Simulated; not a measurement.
**Energy of NiGe along an even scaling of the cell**

System: NiGe (F-43m, 2 atoms in the cell).
Method: DFT PBE, scalar-relativistic, plane waves, PAW, spin-polarised.

The 5 runs differ only in the geometry, by an even scaling of the cell at fixed fractional positions. The structure was built on a prototype by a generator; it need not be a known phase.

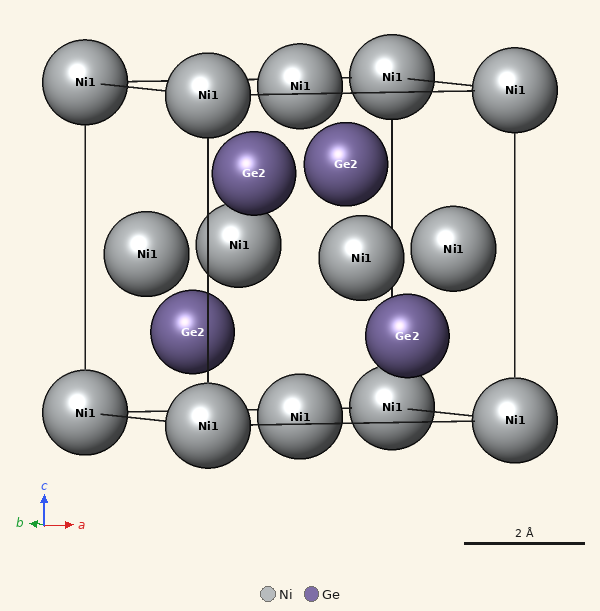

Figure 1. The structure of run 3 (spheres-only view of the cell 4 times as large as that of the calculation, set on its symmetry axes, seen at an oblique angle; atoms are numbered from 1 in the order of the input).

**Input of run 3**
```yaml
crystal:
  lattice:
    - [0.0, 2.7656330719, 2.7656330719]
    - [2.7656330719, 0.0, 2.7656330719]
    - [2.7656330719, 2.7656330719, 0.0]
  atoms:
    - { symbol: Ni, position: [0.0, 0.0, 0.0], spin: 2.5 }
    - { symbol: Ge, position: [0.25, 0.25, 0.25] }
basis:
  ecutwfc: 420
kpoints:
  mp_grid: { grid: [14, 14, 14] }
hamiltonian:
  xc: pbe
scf:
  occupations: { method: gaussian, width: 0.1 }
  lower_state_search: "off"
output:
  forces: true
  stress: true
  eigenvalues: true
  populations: true
magnetization:
  spin_polarized: true
```

Command:
```bash
dft run input.yaml --threads 1 --pin off --max-ram 2560MiB --backend cpu --events-out ev --progress --plain --runs-dir out
```

Lattice vectors (Å) and fractional positions of run 3:
```
   0.000000    2.765633    2.765633
   2.765633    0.000000    2.765633
   2.765633    2.765633    0.000000
Ni  0.000000  0.000000  0.000000
Ge  0.250000  0.250000  0.250000
```

Run 4 differs from it as follows:
```diff
-    - [0.0, 2.7656330719, 2.7656330719]
-    - [2.7656330719, 0.0, 2.7656330719]
-    - [2.7656330719, 2.7656330719, 0.0]
+    - [0.0, 2.8299730586, 2.8299730586]
+    - [2.8299730586, 0.0, 2.8299730586]
+    - [2.8299730586, 2.8299730586, 0.0]
```

**Results, with one run withheld**

| run | volume per atom (Å³) | free energy per atom, from the lowest run given (meV) | pressure (GPa) |
| --- | --- | --- | --- |
| 1 | 18.887 | 0.00 | 0.05 |
| 2 | 20.020 | 15.78 | −4.26 |
| 3 | 21.154 | 57.33 | −7.31 |
| 4 | 22.665 | ? | ? |
| 5 | 24.553 | 270.16 | −11.87 |

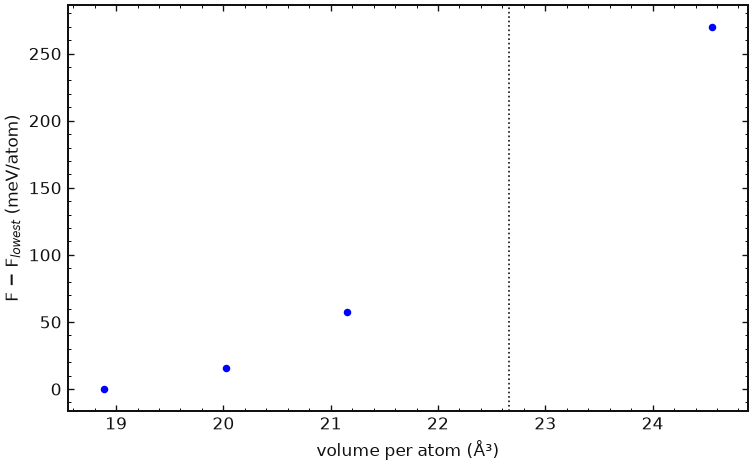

Figure 2. Free energy per atom of the runs given; the dotted line marks run 4.

Fit the runs given and predict run 4.

A quadratic polynomial in V^(−2/3) (the Birch–Murnaghan form), fitted to the 4 runs given, misses them by at most 0.43 meV per atom. With x = V^(−2/3) − 0.13144 Å⁻², it reads F = 49.652 − 10142 x + 5.1592e+05 x² (meV per atom). At run 4 it gives 138.69 meV per atom, and the run itself gives 139.99. The slope of the fit gives a pressure −dF/dV of −9.96 GPa there, and the run prints −10.00 GPa. The fit has no minimum inside this range.

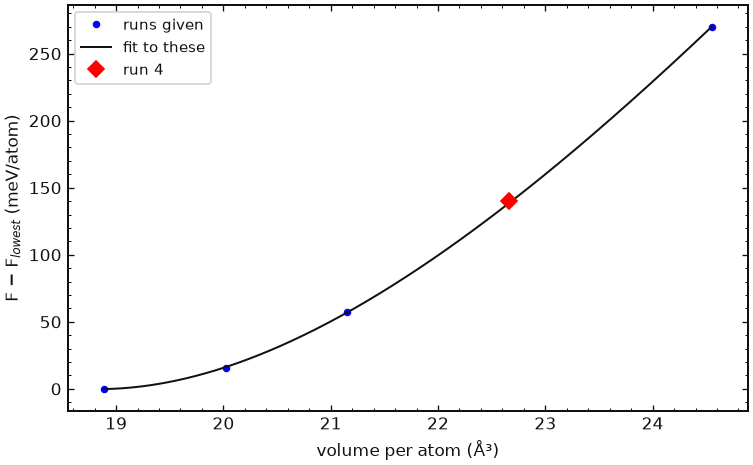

Figure 3. The fit and the withheld run.

**Output, shortened to warnings, some set-up lines, iterations and results (run 4)**
```
WARN: the starting moments were not kept: the SCF closed with an absolute magnetisation of 1.1e-5 μB, where they sum to 2.5 μB in size (1 site). That is at most 0.1 of that sum. Measured as dr2_m measures the in/out step, that magnetisation stands 7.9e-11 eV from none, at or under the dr2_threshold of 1.0e-7 eV: it is no larger than a step whose dr2_m would equal this threshold. The system may …
Basis set: ecut = 420 eV, 893 PW (Γ), exchange–correlation on 54×54×54 points (8 copies of the dense FFT grid, shifted against one another)
Symmetry: 24 space group operations
k-points: 104 of 2744 (time reversal used)
Initial density: superposition of atomic densities (chi_scale 0.1, normalization cell)
[...]
SCF iter   1: F=—  HF=-10134.237488 eV  |F-HF|=—  |Δ(HF+E_count)|=         —  Δρ=2.23e-1 (↑5.97e-2 ↓2.23e-1)  dr2=1.11e1  dr2_m=8.13e0  M=0.314 μB ∫|m|=0.422 μB  β_m=0.30  …
SCF iter   2: F=—  HF=-10133.812987 eV  |F-HF|=—  |Δ(HF+E_count)|=   4.25e-1  Δρ=1.08e-1 (↑1.08e-1 ↓3.15e-2)  dr2=1.79e0  dr2_m=1.76e0  M=0.692 μB ∫|m|=0.960 μB  β_m=0.30  …
SCF iter   3: F=—  HF=-10133.739964 eV  |F-HF|=—  |Δ(HF+E_count)|=   7.30e-2  Δρ=9.47e-2 (↑5.27e-2 ↓9.47e-2)  dr2=1.27e0  dr2_m=2.21e0  M=0.334 μB ∫|m|=0.562 μB  β_m=0.30  …
SCF iter   4: F=—  HF=-10134.703471 eV  |F-HF|=—  |Δ(HF+E_count)|=   9.64e-1  Δρ=1.17e-1 (↑1.17e-1 ↓8.60e-2)  dr2=1.54e1  dr2_m=1.18e-1  M=0.839 μB ∫|m|=1.086 μB  β_m=0.30  …
SCF iter   5: F=—  HF=-10133.718651 eV  |F-HF|=—  |Δ(HF+E_count)|=   9.85e-1  Δρ=5.56e-2 (↑4.11e-2 ↓5.56e-2)  dr2=1.08e-1  dr2_m=9.69e-1  M=0.300 μB ∫|m|=0.564 μB  β_m=0.30  …
[... 11 lines ...]
SCF iter  17: F=—  HF=-10133.882001 eV  |F-HF|=—  |Δ(HF+E_count)|=   1.32e-6  Δρ=6.71e-5 (↑6.71e-5 ↓3.88e-5)  dr2=3.52e-6  dr2_m=1.36e-7  M=-0.000 μB ∫|m|=0.001 μB  β_m=0.77  …
SCF iter  18: F=-10133.882001 eV  HF=-10133.882001 eV  |F-HF|=4.08e-9  |Δ(HF+E_count)|=   2.83e-8  Δρ=2.64e-6 (↑2.64e-6 ↓1.64e-6)  dr2=9.07e-9  dr2_m=7.75e-10  M=-0.000 μB …
SCF iter  19: F=-10133.882001 eV  HF=-10133.882001 eV  |F-HF|=2.31e-9  |Δ(HF+E_count)|=   4.34e-9  Δρ=2.21e-6 (↑2.21e-6 ↓1.68e-6)  dr2=6.98e-9  dr2_m=4.57e-11  M=-0.000 μB …
SCF iter  20: F=-10133.882001 eV  HF=-10133.882001 eV  |F-HF|=1.31e-10  |Δ(HF+E_count)|=   1.53e-9  Δρ=4.45e-7 (↑2.94e-7 ↓4.45e-7)  dr2=2.00e-10  dr2_m=3.01e-11  M=0.000 μB …
SCF 1 converged in 20 iterations: F = -10133.882001 eV  dr2 = 2.00e-10
SCF converged after 20 iterations
Magnetization: 0.0000 μB (16.0000 up, 16.0000 down)
Absolute magnetization: 0.0000 μB (∫|ρ↑−ρ↓|, with the PAW one-centre terms)
Spin contamination: 0.0000 ħ² per cell (⟨S²⟩ above its minimum at these occupations)
Per-site moments (μB) at R_I (Å): [(-4.877484999827348e-6, 1.0109667813189234), (1.959619167751243e-6, 1.0109667813189234)]
Free energy (F): -10133.882001 eV
Harris-Foulkes:  -10133.882001 eV  (|F-HF|=1.31e-10)
Internal energy: -10133.875231 eV  (E = F + TS)
E sigma→0 (E₀):  -10133.878616 eV
Entropy (-TS):   -0.006770 eV (-3.385 meV/atom)
Fermi energy:    7.170228 eV
--- Per-component energies (eV) ---
  E_band       = -634.318053
  E_kinetic    = 390.416155
  E_local      = -7381.748738  (includes V_loc(G=0)·N_el)
  E_nonlocal   = 1057.580123
  E_hartree    = 3156.698554
  E_xc         = -156.695742
  E_vxc        = -168.867040  (∫ρ·V_xc dr)
  E_paw        = -3653.220922  (= ΣΔE_a)
  E_vpaw       = -845.096729  (= ΣTr[D̂ρ^β])
  E_aug_tail   = 0.000940  (compensation charges beyond the density's cutoff)
  E_ewald      = -3546.905603
  E_smearing   = -0.006770  (= −TS)
  E_closure    = 0.000000  (closes the sum)
  Σ components = -10133.882001   (vs F -10133.882001, Δ=0.00e0)
--- Forces (eV/Å), atoms counted from 1 ---
  atom   1  Ni     0.00000000     0.00000000    -0.00000000
  atom   2  Ge    -0.00000000     0.00000000     0.00000000
  max |Σ_I F_I| component: 1.32e-16 eV/Å
--- Stress (GPa, compression-positive) ---
       -9.996395      -0.000000       0.000000
       -0.000000      -9.996395      -0.000000
        0.000000      -0.000000      -9.996395
  P = ⅓ Tr σ = -9.9964 GPa (-99.964 kbar)
--- Löwdin populations: 2 sites ---
  site symbol       q [e]    m [muB]
     0     Ni     17.5779    -0.0000
     1     Ge     14.2816     0.0000
  spilling = 0.004393 (of n_electrons = 32.000000)
```

Warnings of the run: starting moments were lost or changed.

Timing: 5 timed runs behind this (PBE single point; inputs of 2 atoms) took 10 to 13 s of wall time each (median 12 s), on one thread of AMD EPYC 9R45 (Zen 5). The hosts were shared, and the program was a development build.
